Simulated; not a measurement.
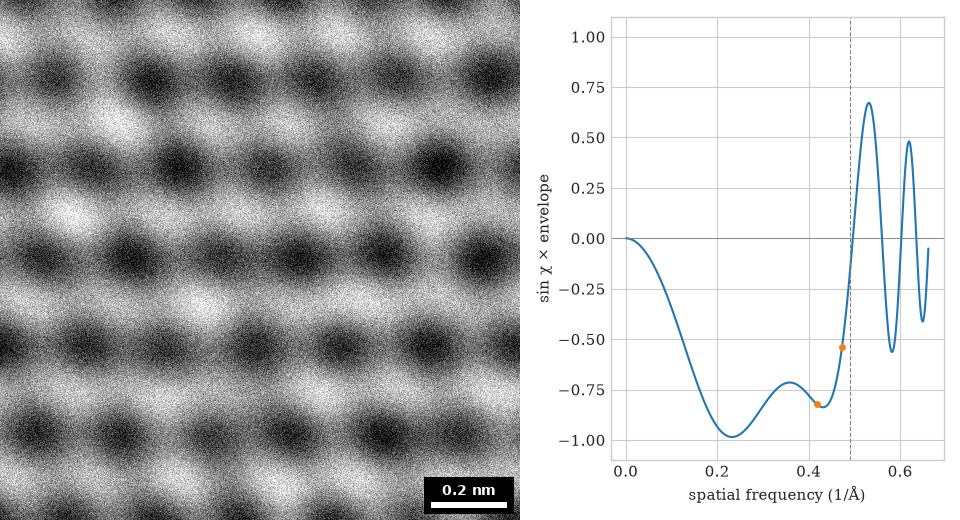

Phase-contrast TEM-like image of W (R-3m, No. 166) along [100]. Simulated in the weak-phase-object approximation with neutral-atom potentials: 200 kV, Cs = 0.60 mm, defocus −465 Å (negative is underfocus), defocus spread 40 Å, aperture 0.49 1/Å. Shot noise and the speckle of an amorphous layer were added. Structure used: coordinates from a relaxation with DFT r2SCAN, scalar-relativistic, plane waves, PAW; the starting structure was generated, so it need not be a known form of this composition.

The plot gives the contrast transfer function, the aperture (dashed) and the crystal's spatial frequencies that carry visible contrast (dots).

Question: What point resolution do these settings give, and which lattice spacings pass?

Answer: About 2.1 Å (0.66 |Cs|^(1/4) λ^(3/4) with λ = 0.0251 Å). The spacings that carry visible contrast are {101} at 2.40 Å, {003} at 2.12 Å.

Question: Do the atom columns appear dark or bright, and why?

Answer: Dark. With positive Cs and underfocus sin χ is negative over the pass band, so the strongest columns (W) come out darker than the background.

Cost: the r2SCAN cell relaxation behind this took 2.9 min (wall time) on one thread (processor not recorded). The program was a development build.
